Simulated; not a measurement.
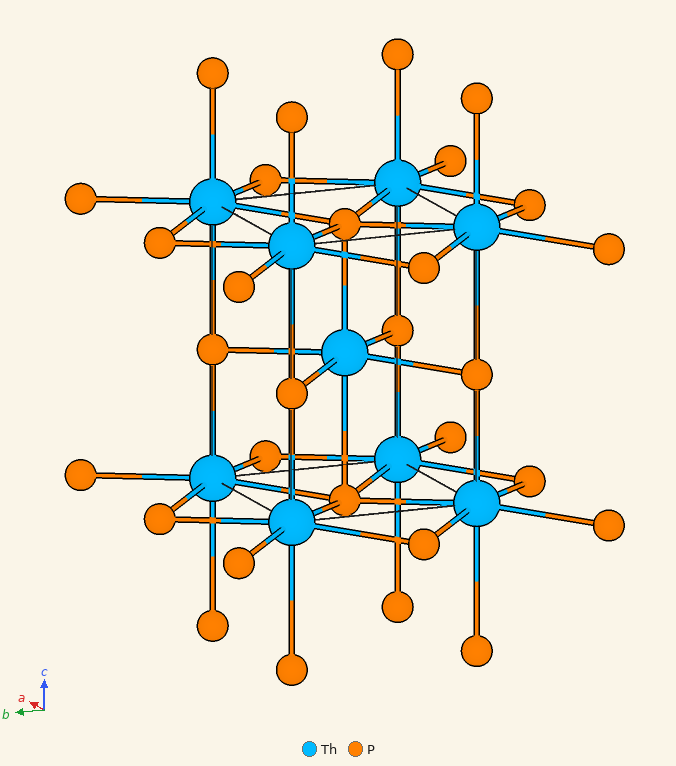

Shown here is a ball-and-stick view of the crystal, taken from a general direction. Atoms at the boundary of the conventional unit cell (the box) are drawn once for each face, edge or corner they touch. Some neighbours outside the box are added.

ThP, space group I4mm (No. 107), a = 4.14 Å, b = 4.14 Å, c = 5.86 Å, α = 90.00°, β = 90.00°, γ = 90.00°.

Calculation details: DFT PBE, scalar-relativistic, plane waves, PAW; 420 eV cutoff, k-points about 0.19 Å⁻¹ apart, Gaussian smearing of 0.05 eV, no spin polarisation.

What does the calculation say: metal or gapped?

Answer. No gap: in this calculation bands cross the Fermi level.

State the hydrostatic pressure.

Answer. The computed pressure is 1.4 GPa (compressed: it would expand). The stress isn't hydrostatic: its largest component is 4.2 GPa in size.

The structure was taken from a structure type known for this compound. The cell was then strained or its atoms displaced on purpose. It was the input of a calculation with the program.

At this level of theory the cell isn't at rest (forces up to 1.6 eV/Å), so its distances can differ from those at equilibrium, the more so the softer the solid.

Time and hardware: the PBE single point behind this (2 atoms in its input) needed 6 s of wall time on 2 threads (processor not recorded). The program was a development build.
